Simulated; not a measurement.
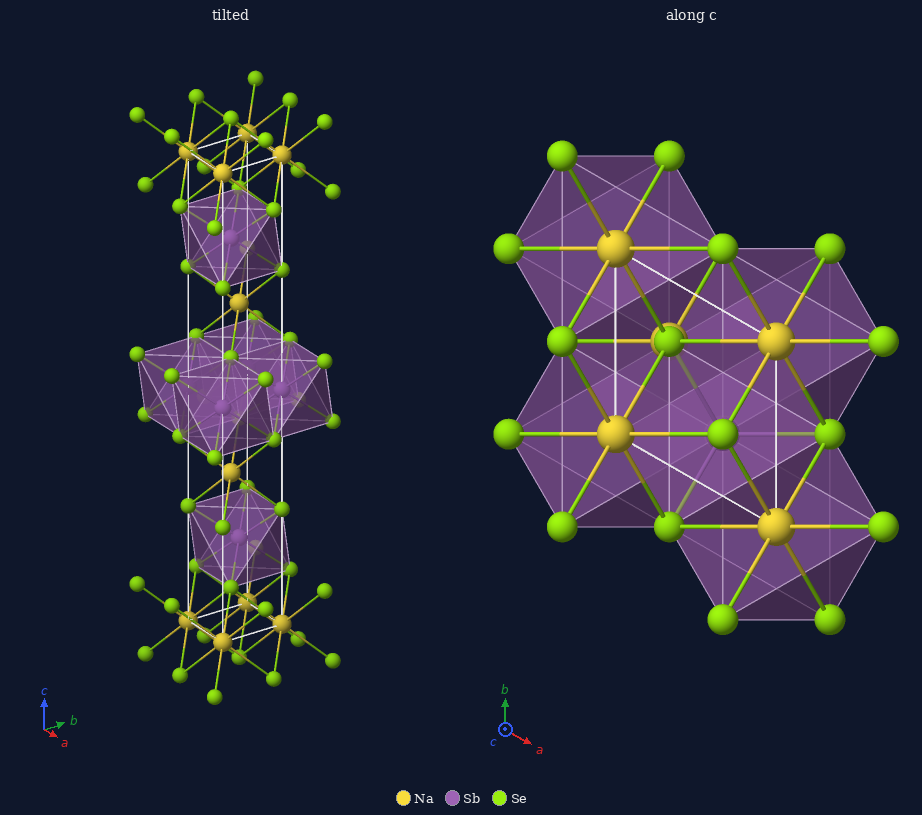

Figure: polyhedral view slightly off an axis and along the c axis. The conventional unit cell is outlined; an atom on or near a face, edge or corner is repeated at each equivalent position. Some atoms of the next cells are drawn as well.

NaSbSe₂, α-NaFeO₂ type, space group R-3m (No. 166), a = 4.125 Å, b = 4.125 Å, c = 21.061 Å, α = 90.00°, β = 90.00°, γ = 120.00°. Origin of the cell: a structure type filled with these elements by a generator (whether the compound takes this form wasn't checked). Earlier steps of the study may have refined or changed the cell and positions. It was run through an electronic-structure code as a DFT input.

This one geometry was computed with an electronic-structure code (DFT, plane waves, PAW) at four levels of theory: PBE with spin-orbit coupling, r2SCAN, PBE and LDA. It was relaxed beforehand with r2SCAN.

Which level gives the highest pressure at this volume, and what does that say about its equilibrium volume?

Highest: PBE with spin-orbit coupling (1.1 GPa) and PBE (1.0 GPa), which points to the largest equilibrium volume. Lowest, with the smallest volume: LDA (-2.6 GPa). Levels within 0.5 GPa of each other can't be told apart.

How does the band gap change with the level of theory?

LDA: a gap of 0.55 eV, indirect; PBE with spin-orbit coupling: a gap of 0.60 eV, indirect; PBE: a gap of 0.65 eV, indirect; r2SCAN: a gap of 0.93 eV, indirect.

Collect the results in a table.

| level | cutoff (eV) | k-mesh of the run's cell | gap (eV) | pressure (GPa) |
| --- | --- | --- | --- | --- |
| PBE with spin-orbit coupling | 420 | 8×8×8 | 0.60 | 1.1 |
| r2SCAN | 500 | 8×8×8 | 0.93 | -0.1 |
| PBE | 420 | 8×8×8 | 0.65 | 1.0 |
| LDA | 420 | 8×8×8 | 0.55 | -2.6 |

Gaps are taken on the k-mesh, the band path or extra points of each run.

Time and hardware: 4 timed runs behind this (inputs of 4 atoms) took 5.4 to 41 s of wall time each, on 2 threads (processor not recorded). Of these: LDA single point, 5.4 s; PBE band structure, 7.4 s; r2SCAN single point, 15 s. The times give a sense of scale, and aren't a controlled comparison. The program was a development build.
